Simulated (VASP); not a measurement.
## Two runs on MoS2

System: MoS2 (C2/m, 3 atoms in the cell).
Method of run A: Kohn-Sham DFT of a periodic cell, PBE, DFT+U, VASP PAW PBE potentials, recommended, spin-polarised (VASP 6.6.1).

The structure was built on a prototype by a generator; it need not be a known phase. 

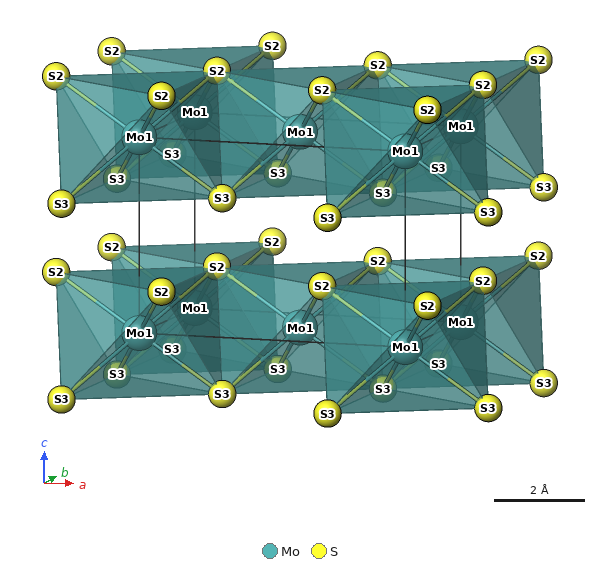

Figure 1. The input geometry (polyhedral view of the cell 2 times as large as that of the calculation, set on its symmetry axes, seen slightly off an axis; polyhedra are completed across the faces of the cell; atoms are numbered from 1 in the order of the input).

INCAR, run A:
```
  PREC = Accurate
  ENCUT = 520
  EDIFF = 1E-6
  ISMEAR = 0
  SIGMA = 0.05
  LREAL = F
  LASPH = T
  NELM = 100
  ALGO = Normal
  ISIF = 2
  LWAVE = F
  LCHARG = F
  ISPIN = 2
  MAGMOM = 0 0 0
  LORBIT = 11
  LMAXMIX = 4
  LDAU = T
  LDAUTYPE = 2
  LDAUL = 2 -1
  LDAUU = 2 0
  LDAUJ = 0 0
  LDAUPRINT = 1
  GGA = PE
  NBANDS = 24
```

KPOINTS, run A:
```
regular mesh
0
Gamma
  6 6 4
```

POSCAR, run A:
```
MoS2
1.0
    3.1479925200     -1.9297820300      0.0000000000
    3.1479925200      1.9297820300      0.0000000000
   -0.0030992400      0.0000000000      4.4393295900
Mo S
1 2
Direct
    0.0000000000      0.0000000000      0.0000000000
    0.6879000000      0.6879000000      0.2889000000
    0.3121000000      0.3121000000      0.7111000000
```

Launched with:
```bash
cat potpaw_PBE.64/Mo_sv/POTCAR potpaw_PBE.64/S/POTCAR > POTCAR
mpirun -np 1 vasp_std > vasp.out
```

Hardware: 1 thread of AMD EPYC (Zen 3), 192 GiB of memory available, shared host.

OSZICAR and lines of OUTCAR (run A):
```
N       E                     dE             d eps       ncg     rms          rms(c)
DAV:   1     0.170300742089E+03    0.17030E+03   -0.13030E+04  4528   0.102E+03
DAV:   2    -0.124732851741E+02   -0.18277E+03   -0.17585E+03  5496   0.271E+02
DAV:   3    -0.189610386746E+02   -0.64878E+01   -0.64427E+01  5760   0.477E+01
DAV:   4    -0.190143830430E+02   -0.53344E-01   -0.53336E-01  4976   0.486E+00
DAV:   5    -0.190150553802E+02   -0.67234E-03   -0.67232E-03  5832   0.543E-01    0.188E+01
DAV:   6    -0.177893585325E+02    0.12257E+01   -0.21586E+01  4608   0.201E+01    0.995E+00
DAV:   7    -0.169399403999E+02    0.84942E+00   -0.11842E+01  4544   0.129E+01    0.593E+00
DAV:   8    -0.167878741617E+02    0.15207E+00   -0.79193E-01  5144   0.405E+00    0.208E+00
DAV:   9    -0.167963498104E+02   -0.84756E-02   -0.35065E-02  5536   0.107E+00    0.660E-01
DAV:  10    -0.167956245209E+02    0.72529E-03   -0.17032E-02  4936   0.603E-01    0.258E-01
DAV:  11    -0.167966460417E+02   -0.10215E-02   -0.32584E-03  5544   0.246E-01    0.132E-01
DAV:  12    -0.167976779208E+02   -0.10319E-02   -0.25433E-03  5184   0.130E-01    0.246E-01
DAV:  13    -0.167969325433E+02    0.74538E-03   -0.14182E-03  4808   0.807E-02    0.104E-01
DAV:  14    -0.167978316831E+02   -0.89914E-03   -0.55640E-03  5048   0.135E-01    0.158E-01
DAV:  15    -0.167973349058E+02    0.49678E-03   -0.11242E-03  4840   0.667E-02    0.122E-01
DAV:  16    -0.167969347932E+02    0.40011E-03   -0.47764E-03  5024   0.125E-01    0.533E-02
DAV:  17    -0.167969431618E+02   -0.83686E-05   -0.32657E-04  5480   0.526E-02    0.368E-02
DAV:  18    -0.167969442776E+02   -0.11158E-05   -0.36683E-05  5128   0.285E-02    0.217E-02
DAV:  19    -0.167969462004E+02   -0.19228E-05   -0.32427E-05  5312   0.270E-02    0.722E-03
DAV:  20    -0.167969467193E+02   -0.51894E-06   -0.12397E-05  4600   0.126E-02    0.507E-03
DAV:  21    -0.167969468032E+02   -0.83861E-07   -0.69387E-07  2360   0.431E-03
   1 F= -.16796947E+02 E0= -.16794638E+02  d E =-.461849E-02  mag=     0.0028
[... from OUTCAR:]
  free energy    TOTEN  =       -16.79694680 eV
  energy without entropy =      -16.79232831  energy(sigma->0) =      -16.79463756
 E-fermi :   7.5567     XC(G=0): -11.0141     alpha+bet :-13.3818
  free  energy   TOTEN  =       -16.7969468032 eV
  energy  without entropy=      -16.7923283106  energy(sigma->0) =      -16.79463756
```

The input of run B differs as follows (lines with − go, lines with + come):
```diff
-  MAGMOM = 0 0 0
+  MAGMOM = -0.25 0 0
-  NBANDS = 24
```

How does run B compare with run A?

With the same functional and potentials, run B lies 180.6 meV per atom lower. The net moment of the cell goes from 0.00 to −2.05 μB. The pressure goes from −2.37 to 4.60 GPa. The largest force goes from 1.128 to 1.440 eV/Å. The SCF takes 19 iterations against 21.

OSZICAR and lines of OUTCAR (run B):
```
N       E                     dE             d eps       ncg     rms          rms(c)
DAV:   1     0.182320482601E+03    0.18232E+03   -0.13300E+04  3212   0.141E+03
DAV:   2    -0.116263230506E+02   -0.19395E+03   -0.19190E+03  4183   0.349E+02
DAV:   3    -0.189154700019E+02   -0.72891E+01   -0.71871E+01  3984   0.622E+01
DAV:   4    -0.190111199327E+02   -0.95650E-01   -0.95409E-01  4156   0.716E+00
DAV:   5    -0.190120383332E+02   -0.91840E-03   -0.91817E-03  4136   0.719E-01    0.188E+01
DAV:   6    -0.177879663001E+02    0.12241E+01   -0.29899E+01  3262   0.283E+01    0.104E+01
DAV:   7    -0.169354882547E+02    0.85248E+00   -0.13368E+01  3269   0.178E+01    0.563E+00
DAV:   8    -0.169213213448E+02    0.14167E-01   -0.14008E+00  3321   0.607E+00    0.295E+00
DAV:   9    -0.171011890930E+02   -0.17987E+00   -0.38361E-01  3607   0.283E+00    0.232E+00
DAV:  10    -0.172175264838E+02   -0.11634E+00   -0.19917E-01  3713   0.189E+00    0.211E+00
DAV:  11    -0.173140206447E+02   -0.96494E-01   -0.29676E-01  3651   0.239E+00    0.142E+00
DAV:  12    -0.173359558056E+02   -0.21935E-01   -0.16842E-01  3750   0.212E+00    0.619E-01
DAV:  13    -0.173379279574E+02   -0.19722E-02   -0.29294E-02  3382   0.966E-01    0.394E-01
DAV:  14    -0.173385995660E+02   -0.67161E-03   -0.27353E-03  3726   0.336E-01    0.224E-01
DAV:  15    -0.173385786183E+02    0.20948E-04   -0.94979E-04  3679   0.179E-01    0.119E-01
DAV:  16    -0.173386607442E+02   -0.82126E-04   -0.27836E-04  3600   0.104E-01    0.516E-02
DAV:  17    -0.173387116684E+02   -0.50924E-04   -0.15057E-04  3756   0.650E-02    0.186E-02
DAV:  18    -0.173387162536E+02   -0.45852E-05   -0.17970E-05  3745   0.242E-02    0.738E-03
DAV:  19    -0.173387170380E+02   -0.78443E-06   -0.33394E-06  2028   0.104E-02
   1 F= -.17338717E+02 E0= -.17337601E+02  d E =-.223255E-02  mag=    -2.0481
[... from OUTCAR:]
  free energy    TOTEN  =       -17.33871704 eV
  energy without entropy =      -17.33648449  energy(sigma->0) =      -17.33760077
 E-fermi :   7.3456     XC(G=0): -10.9486     alpha+bet :-13.3818
  free  energy   TOTEN  =       -17.3387170380 eV
  energy  without entropy=      -17.3364844925  energy(sigma->0) =      -17.33760077
```

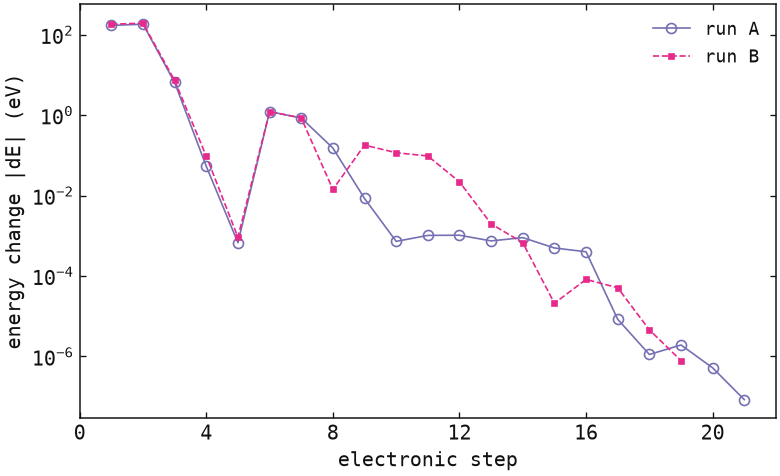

Figure 2. Convergence of the two runs: energy change |dE| against the electronic step. Run A takes 21 steps in all, and run B takes 19.

The two runs side by side:

| quantity | run A | run B |
| --- | --- | --- |
| outcome | converged | converged |
| free energy per atom (eV) | −5.5990 | −5.7796 |
| energy per atom, smearing taken to zero (eV) | −5.5982 | −5.7792 |
| gap on the mesh (eV) | 0.00 | 0.00 |
| net moment of the cell (μB) | 0.00 | −2.05 |
| pressure (GPa) | −2.37 | 4.60 |
| largest force (eV/Å) | 1.128 | 1.440 |
| SCF iterations | 21 | 19 |
| irreducible k-points | 47 | 47 |
| plane waves at Γ | 1476 | 1476 |

Of two timed runs behind this (PBE+U single point; inputs of 3 atoms), the shorter needed 2.7 min of wall time and the longer 3.6 min, on one MPI rank of AMD EPYC 7R43 (Zen 3). The machines were shared with other jobs, which can slow a run.
